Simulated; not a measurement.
# TiP (F-43m): convergence with wavefunction cutoff

Aim: find how far wavefunction cutoff must go before the results for TiP settle, at LDA. This setting moves, with any that are tied to it; all else stays.

Program: an electronic-structure code. These are calculated values, not measurements. Logs are shortened: lines on timing, memory, paths and dates and some standing lists are left out, and cuts for length are marked.

**1. The structure**

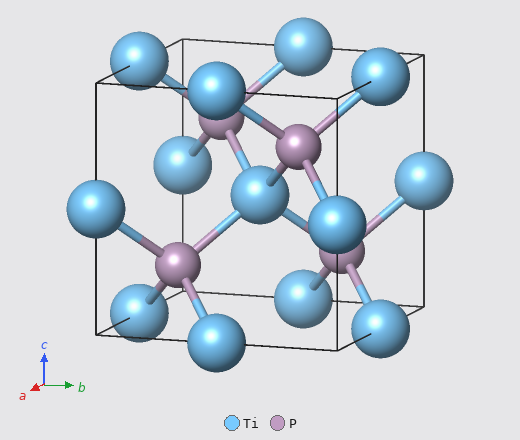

The structure, seen slightly off an axis (titanium blue, phosphorus pink).

The cell was built by a generator and needn't be a form met in nature.

**2. With wavefunction cutoff 200 eV**

The input, input.yaml:

```yaml
crystal:
  lattice:
    - [0.0, 2.7753, 2.7753]
    - [2.7753, 0.0, 2.7753]
    - [2.7753, 2.7753, 0.0]
  atoms:
    - { symbol: Ti, position: [0.5, 0.5, 0.5] }
    - { symbol: P, position: [0.25, 0.25, 0.25] }
hamiltonian:
  xc: lda
  pseudopotentials: { kind: paw }
kpoints:
  mp_grid: { grid: [7, 7, 7] }
scf:
  occupations: { method: cold, width: 0.1 }
output:
  forces: true
  stress: true
  eigenvalues: true
basis:
  ecutwfc: "200 eV"
```

Potentials or basis: built-in PAW.

On the command line:

```sh
$ dft run input.yaml --threads 2 --pin off --max-ram 5632MiB --backend cpu --events-out ev --progress --plain --runs-dir out
```

It took 0.37 s on 2 threads of Arm Neoverse V2, shared host; peak memory 0.25 GiB.

Results:

```yaml
Free_energy: -3171.0686 eV
Pressure: -5.4 GPa
Band_gap_on_the_k_mesh: none (metal or under the smearing width)
```

**3. With wavefunction cutoff 250 eV**

input.yaml, as its differences from that of step 2:

```diff
@@ -20,2 +20,2 @@
 basis:
-  ecutwfc: "200 eV"
+  ecutwfc: "250 eV"
```

Potentials or basis: built-in PAW.

On the command line:

```sh
$ dft run input.yaml --threads 2 --pin off --max-ram 5632MiB --backend cpu --events-out ev --progress --plain --runs-dir out
```

Wall time 0.45 s (2 threads of Arm Neoverse V2, shared host); peak memory 0.26 GiB.

What came out:

```yaml
Free_energy: -3175.8469 eV
Pressure: -5.7 GPa
Band_gap_on_the_k_mesh: none (metal or under the smearing width)
```

**4. With wavefunction cutoff 300 eV**

input.yaml, as its differences from that of step 3:

```diff
@@ -20,2 +20,2 @@
 basis:
-  ecutwfc: "250 eV"
+  ecutwfc: "300 eV"
```

On the command line:

```sh
$ dft run input.yaml --threads 2 --pin off --max-ram 5632MiB --backend cpu --events-out ev --progress --plain --runs-dir out
```

Wall time 0.46 s (2 threads of Arm Neoverse V2, shared host); peak memory 0.26 GiB.

What came out:

```
Free energy            : -3176.9505 eV
Pressure               : -4.9 GPa
Band gap on the k mesh : none (metal or under the smearing width)
```

**5. With wavefunction cutoff 350 eV**

input.yaml, as its differences from that of step 4:

```diff
@@ -20,2 +20,2 @@
 basis:
-  ecutwfc: "300 eV"
+  ecutwfc: "350 eV"
```

On the command line:

```sh
$ dft run input.yaml --threads 2 --pin off --max-ram 5632MiB --backend cpu --events-out ev --progress --plain --runs-dir out
```

Wall time 0.47 s (2 threads of Arm Neoverse V2, shared host); peak memory 0.27 GiB.

Results:

| Property | Result |
| --- | --- |
| Free energy | -3177.1299 eV |
| Pressure | -5.2 GPa |
| Band gap on the k mesh | none (metal or under the smearing width) |

**6. With wavefunction cutoff 400 eV**

input.yaml, as its differences from that of step 5:

```diff
@@ -20,2 +20,2 @@
 basis:
-  ecutwfc: "350 eV"
+  ecutwfc: "400 eV"
```

Potentials or basis: built-in PAW.

On the command line:

```sh
$ dft run input.yaml --threads 2 --pin off --max-ram 5632MiB --backend cpu --events-out ev --progress --plain --runs-dir out
```

Run time: 0.57 s. Hardware: 2 threads of Arm Neoverse V2, shared host; peak memory 0.28 GiB.

Results (log left out):

```
Free energy            : -3177.1510 eV
Pressure               : -5.2 GPa
Band gap on the k mesh : none (metal or under the smearing width)
```

**7. With wavefunction cutoff 450 eV**

input.yaml, as its differences from that of step 6:

```diff
@@ -20,2 +20,2 @@
 basis:
-  ecutwfc: "400 eV"
+  ecutwfc: "450 eV"
```

On the command line:

```sh
$ dft run input.yaml --threads 2 --pin off --max-ram 5632MiB --backend cpu --events-out ev --progress --plain --runs-dir out
```

Run time: 0.62 s. Hardware: 2 threads of Arm Neoverse V2, shared host; peak memory 0.28 GiB.

It converged, with:

```
Free energy            : -3177.1527 eV
Pressure               : -5.2 GPa
Band gap on the k mesh : none (metal or under the smearing width)
```

**8. With wavefunction cutoff 500 eV**

input.yaml, as its differences from that of step 7:

```diff
@@ -20,2 +20,2 @@
 basis:
-  ecutwfc: "450 eV"
+  ecutwfc: "500 eV"
```

On the command line:

```sh
$ dft run input.yaml --threads 2 --pin off --max-ram 5632MiB --backend cpu --events-out ev --progress --plain --runs-dir out
```

Wall time 0.72 s (2 threads of Arm Neoverse V2, shared host); peak memory 0.29 GiB.

Results (log left out):

```yaml
Free_energy: -3177.1531 eV
Pressure: -5.2 GPa
Band_gap_on_the_k_mesh: none (metal or under the smearing width)
```

**9. With wavefunction cutoff 600 eV**

input.yaml, as its differences from that of step 8:

```diff
@@ -20,2 +20,2 @@
 basis:
-  ecutwfc: "500 eV"
+  ecutwfc: "600 eV"
```

Potentials or basis: built-in PAW.

On the command line:

```sh
$ dft run input.yaml --threads 2 --pin off --max-ram 5632MiB --backend cpu --events-out ev --progress --plain --runs-dir out
```

Run time: 0.92 s. Hardware: 2 threads of Arm Neoverse V2, shared host; peak memory 0.3 GiB.

It converged, with:

```
Free energy            : -3177.1538 eV
Pressure               : -5.2 GPa
Band gap on the k mesh : none (metal or under the smearing width)
```

**10. With wavefunction cutoff 800 eV**

input.yaml, as its differences from that of step 9:

```diff
@@ -20,2 +20,2 @@
 basis:
-  ecutwfc: "600 eV"
+  ecutwfc: "800 eV"
```

Potentials or basis: built-in PAW.

On the command line:

```sh
$ dft run input.yaml --threads 2 --pin off --max-ram 5632MiB --backend cpu --events-out ev --progress --plain --runs-dir out
```

The log of the run:

```text
Warning: RAYON_NUM_THREADS=2 ignored (pool sized by the plan → 2); use --threads N
Engine: dft, aarch64-unknown-linux-gnu
Pseudopotentials: kind: paw
Pseudopotential: Ti, paw, valence charge 12, recommended cutoff 420 eV (normal), Ti.paw
Pseudopotential: P, paw, valence charge 5, recommended cutoff 420 eV (normal), P.paw
Functional definition: SPW92
  exchange = slater_x
  correlation = pw_c
Crystal: 2 atoms, lattice volume = 42.752 Å³
Basis set: ecut = 800 eV, 2133 PW (Γ)
Bands: 13, of which v1, the nominal top of the filled ones, is band 9 counted from 1 (8 counted from 0)
Symmetry: 24 space group operations
Space group: F-43m (ITA 216), of the structure as read, at distance tolerance 3.5e-5 Å
k-points: 20 of 343 (time reversal used)
Non-local potential: Ti, projectors of the file, l = 0: 3, l = 1: 2, l = 2: 3, l = 3: 1
Non-local potential: P, projectors of the file, l = 0: 2, l = 1: 2, l = 2: 2
PAW form: soft (Blöchl's): semilocal exchange-correlation on the pseudo side does not see the compensation charge
PAW frozen core: Ti, regenerated for the run's functional, and the local potential with it (the file was generated under x = pbe(κ = 0.804, μ = 0.2195149727645171), c = pbe(β = 0.06672455060314922))
PAW frozen core: P, regenerated for the run's functional, and the local potential with it (the file was generated under x = pbe(κ = 0.804, μ = 0.2195149727645171), c = pbe(β = 0.06672455060314922))
PAW one-centre angular grid: Ti, 590 points (default); XC on 64 Gauss nodes
PAW one-centre angular grid: P, 110 points (default); XC on 64 Gauss nodes
Initial density: superposition of atomic densities (neutral atoms: chi_scale 0, normalization atom), corrected by the library's trained network
Initial wavefunctions: pseudopotential atomic-orbital guess
Functional: x = slater, c = lda
SCF iter   1: F=—  HF=-3177.155658 eV  |F-HF|=—  |Δ(HF+E_count)|=         —  Δρ=4.70e-3  dr2=5.86e-3  ethr=1.77e-3  ⟨swp⟩=5.8  Hψ=1558  notcnv=0
preconditioner: auto → Kerker (q_TF=auto, 2.340 Å⁻¹)  [metal: Δε(μ)=0.005 eV  Ē_g=5.807 eV  σ=0.100 eV  W_gap=0.03  n_scr=14 (ndim 8)  ℏωp=17.0 eV  f_vac=0.000  D(μ)=3.65/eV (n_scr^D=58)]
SCF iter   2: F=—  HF=-3177.154760 eV  |F-HF|=—  |Δ(HF+E_count)|=   8.98e-4  S|Δr|=    0.00e0  Δρ=2.82e-3  dr2=2.69e-3  ethr=3.45e-5  ⟨swp⟩=1.9  Hψ=462  notcnv=0
SCF iter   3: F=—  HF=-3177.154172 eV  |F-HF|=—  |Δ(HF+E_count)|=   5.88e-4  S|Δr|=    0.00e0  Δρ=3.70e-4  dr2=8.40e-5  ethr=1.58e-5  ⟨swp⟩=1.7  Hψ=296  notcnv=0
SCF iter   4: F=—  HF=-3177.154157 eV  |F-HF|=—  |Δ(HF+E_count)|=   1.49e-5  S|Δr|=    0.00e0  Δρ=9.17e-5  dr2=4.73e-6  ethr=4.94e-7  ⟨swp⟩=2.0  Hψ=348  notcnv=0
SCF iter   5: F=—  HF=-3177.154158 eV  |F-HF|=—  |Δ(HF+E_count)|=   1.05e-7  S|Δr|=    0.00e0  Δρ=2.95e-5  dr2=6.27e-7  ethr=2.78e-8  ⟨swp⟩=1.9  Hψ=320  notcnv=0
SCF iter   6: F=-3177.154158 eV  HF=-3177.154158 eV  |F-HF|=1.50e-10  |Δ(HF+E_count)|=   2.35e-8  S|Δr|=    0.00e0  Δρ=4.93e-6  dr2=1.12e-8  ethr=5.88e-10  ⟨swp⟩=6.8  Hψ=1293  notcnv=0
SCF 1 converged in 6 iterations: F = -3177.154158 eV  dr2 = 1.12e-8
SCF converged after 6 iterations
Stability not checked: this state was not tested for a lower state beside it, because cold or Methfessel-Paxton smearing, or corrected tetrahedra, fill the levels in a way that the test cannot read (fill_not_monotonic; see scf.lower_state_search)
Free energy (F): -3177.154158 eV
Harris-Foulkes:  -3177.154158 eV  (|F-HF|=1.50e-10)
Internal energy: -3177.147266 eV  (E = F + TS)
E sigma→0 (E₀):  -3177.151860 eV
Entropy (-TS):   -0.006891 eV (-3.446 meV/atom)
Fermi energy:    7.705523 eV
--- Per-component energies (eV) ---
  E_band       = -220.179094
  E_kinetic    = 341.634456
  E_local      = -1233.745362  (includes V_loc(G=0)·N_el)
  E_nonlocal   = 47.946778
  E_hartree    = 492.581893
  E_xc         = -157.057856
  E_vxc        = -181.453680  (∫ρ·V_xc dr)
  E_paw        = -1539.058495  (= ΣΔE_a)
  E_vpaw       = -179.723707  (= ΣTr[D̂ρ^β])
  E_aug_tail   = 0.000002  (compensation charges beyond the density's cutoff)
  E_ewald      = -1129.891983
  E_core_change = 0.443302  (= ΣΔE_core)
  E_smearing   = -0.006891  (= −TS)
  E_closure    = 0.000000  (closes the sum)
  Σ components = -3177.154158   (vs F -3177.154158, Δ=0.00e0)
--- Forces (eV/Å), atoms counted from 1 ---
  atom   1  Ti    -0.00000000     0.00000000    -0.00000000
  atom   2  P     -0.00000000     0.00000000    -0.00000000
  max |Σ_I F_I| component: 4.26e-16 eV/Å
--- Stress (GPa, compression-positive) ---
       -5.177151       0.000000      -0.000000
       -0.000000      -5.177151       0.000000
       -0.000000      -0.000000      -5.177151
  P = ⅓ Tr σ = -5.1772 GPa (-51.772 kbar)
--- Band table (eV; the first three rows and the last of 20) ---
  k-point 0: bands = ["-49.1149", "-25.6753", "-25.6753", "-25.6753", "-3.2851", "5.0674", "5.0674", "5.0674", "8.1315", "8.1315", "11.2541", "12.5502", "12.5502"]
  k-point 1: bands = ["-49.1144", "-25.6830", "-25.6765", "-25.6765", "-3.1022", "4.7298", "5.1406", "5.1406", "8.0811", "8.0811", "11.1745", "12.2802", "12.2802"]
  k-point 2: bands = ["-49.1133", "-25.7000", "-25.6790", "-25.6790", "-2.6495", "4.0837", "5.2784", "5.2784", "8.1103", "8.1103", "9.7885", "11.5875", "11.5875"]
  k-point 19: bands = ["-49.1116", "-25.7074", "-25.6984", "-25.6885", "-1.8187", "4.1401", "4.7141", "5.7424", "7.1827", "8.1286", "8.7474", "9.4986", "10.2288"]
```

It took 1.2 s on 2 threads of Arm Neoverse V2, shared host; peak memory 0.34 GiB.

What came out:

* Free energy: -3177.1542 eV
* Pressure: -5.2 GPa
* Band gap on the k mesh: none (metal or under the smearing width)

**11. Summary**

| wavefunction cutoff | energy less the tightest run, at zero smearing (meV/atom) | pressure (GPa) | SCF cycles | CPU time (s) | peak memory (GiB) |
| --- | --- | --- | --- | --- | --- |
| 200 eV | 3042.91 | -5.44 | 7 | 0.61 | 0.25 |
| 250 eV | 653.56 | -5.72 | 7 | 0.77 | 0.26 |
| 300 eV | 101.83 | -4.88 | 6 | 0.79 | 0.26 |
| 350 eV | 12.11 | -5.18 | 6 | 0.81 | 0.27 |
| 400 eV | 1.57 | -5.17 | 6 | 1 | 0.28 |
| 450 eV | 0.75 | -5.17 | 6 | 1.1 | 0.28 |
| 500 eV | 0.51 | -5.17 | 6 | 1.3 | 0.29 |
| 600 eV | 0.18 | -5.18 | 6 | 1.7 | 0.3 |
| 800 eV | 0.00 | -5.18 | 6 | 2.2 | 0.34 |

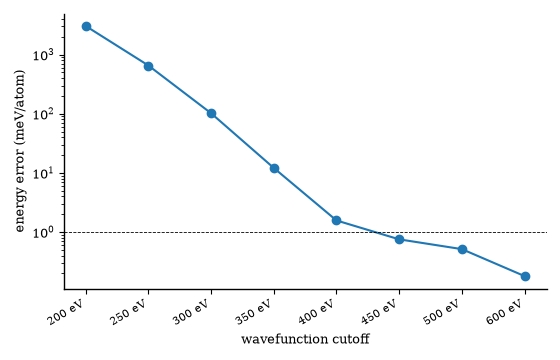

Size of the energy error against the tightest run, which is left out; errors under 0.01 meV/atom are drawn at 0.01, and the dashed line marks 1 meV/atom.

Against the tightest run, the energy stays within 1 meV/atom from 450 eV on; the pressure stays within 0.1 GPa from 350 eV on. The tightest run that finished is the yardstick and may itself not be fully converged.
